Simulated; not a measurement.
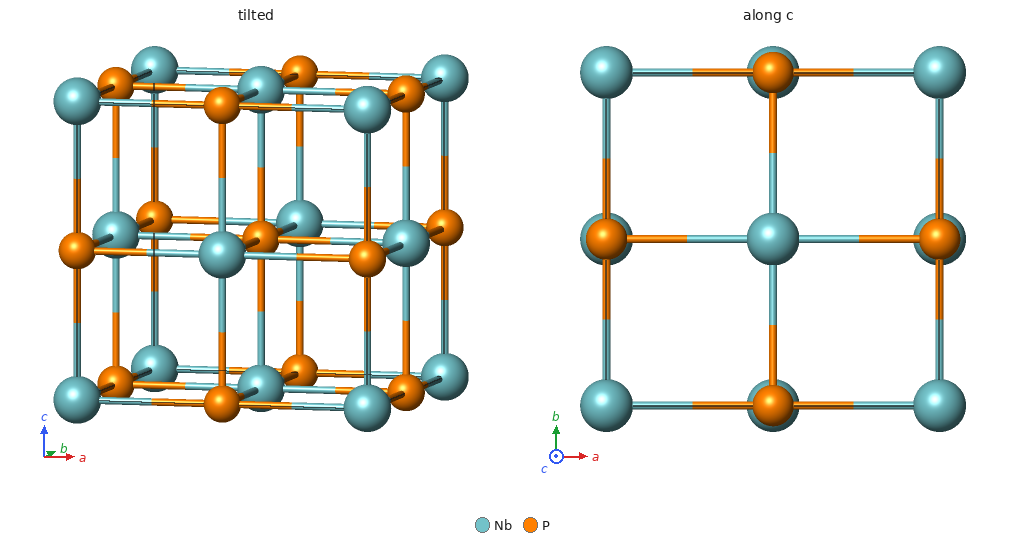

We look at a ball-and-stick model of the crystal slightly off an axis and along the c axis. The conventional unit cell is drawn as a box. Cell: a = 5.32 Å, b = 5.32 Å, c = 5.32 Å, α = 90.00°, β = 90.00°, γ = 90.00°.

The picture shows a generated cell, made by putting these elements into a known structure type (the compound may or may not exist in this form); the geometry isn't optimised. A calculation with the program used it as input.

> Notes on the structure:

The formula is NbP. The lattice is face-centred cubic and the space group Fm-3m (No. 225). The prototype is rock salt (NaCl type). The cell has 8 atoms, namely 4 Nb, 4 P. The coordination shell of Nb holds six P in an octahedral arrangement at about 2.7 Å. Each P has six Nb in an octahedral arrangement at about 2.7 Å. The bonds build a three-dimensional framework.

Run with DFT, PAW plane waves, r2SCAN and these settings: E_cut = 500 eV, k-points about 0.33 Å⁻¹ apart, Fermi-Dirac smearing of 0.04 eV, collinear spins.

> Which atoms carry magnetic moments in this run, and how do they order?

The state reached is ferromagnetic. Sizes: Nb 0.3 μB; net moment 0.9 μB in the run's cell of 4 atoms.

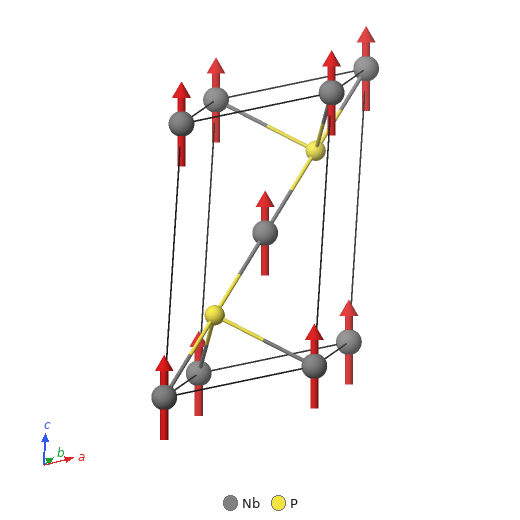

Site moments above 0.25 μB as arrows, small induced ones on non-metal atoms left out (red along the largest or up, blue against, purple across). The run's cell of 4 atoms is drawn in a reduced setting, so axes and origin can differ from the first picture.

> Is it conducting or gapped at this level?

A metal: bands cross the Fermi level.

> How charged are the atoms, by the Bader scheme?

Nb +1.43 e; P -1.43 e.

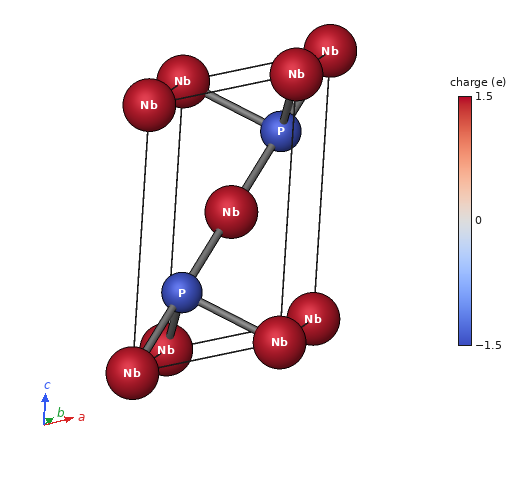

The atoms coloured by those charges. The run's cell of 4 atoms is drawn in a reduced setting, so axes and origin can differ from the first picture.

> Can this geometry be taken as optimised?

No. All forces vanish to within 0.01 eV/Å. The pressure is -18.4 GPa, so the cell would contract.

The run behind this (4 atoms in its input) needed 45 s of wall time on one thread (processor not recorded). The program was a development build.
